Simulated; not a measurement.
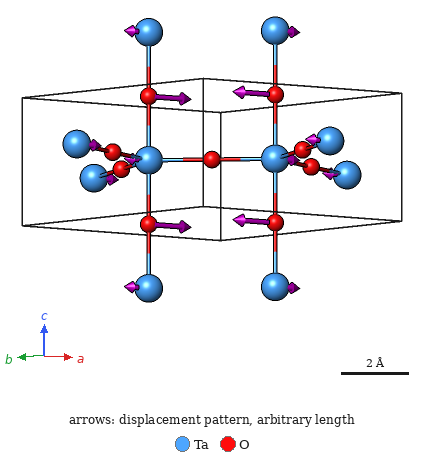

Phonons of crystalline Ta2O5 (a generated structure), space group P6/mmm (No. 191), at the zone centre. The optical levels lie at 43i (×2), 36, 61, 65, 213 (×2), 289 (×2), 311 (×2), 313 (×2), 477, 535, 686 (×2), 990 cm⁻¹. One mode is drawn. The purple arrows give the relative displacements of the atoms. The picture is a ball-and-stick view of the cell of the calculation, seen from a free direction.

These are results of DFT PBE, scalar-relativistic, plane waves, PAW, not measurements. Settings: plane-wave cutoff 420 eV; k-point mesh 6 × 6 × 8; occupations fixed; no spin polarisation.

Frequencies are those without the non-analytic (LO–TO) term.

> Which of these frequencies is the drawn mode's?

The level at 311 cm⁻¹. This is the E₂g mode (doubly degenerate; one member of the set is drawn), optical level 7 of 12, counted from below (1 lower level is imaginary, so the structure is unstable), Raman-active by symmetry. The O (3g) atoms stay at rest; all motion is along a; atoms of one kind move against one another, with no net shift of any sublattice; it mainly bends the O–Ta bonds; the kinetic energy is shared as Ta 65 %, O 35 %.

Cost: the PBE phonon run behind this took 5 min of wall time on 4 threads of Arm Neoverse V1, with a peak memory of 3 GiB. Command: `dft run input.yaml --threads 4 --pin off --max-ram 8192MiB --backend cpu --events-out ev --progress --plain --runs-dir out`. The host was shared, so the time is rough. The program was a development build.
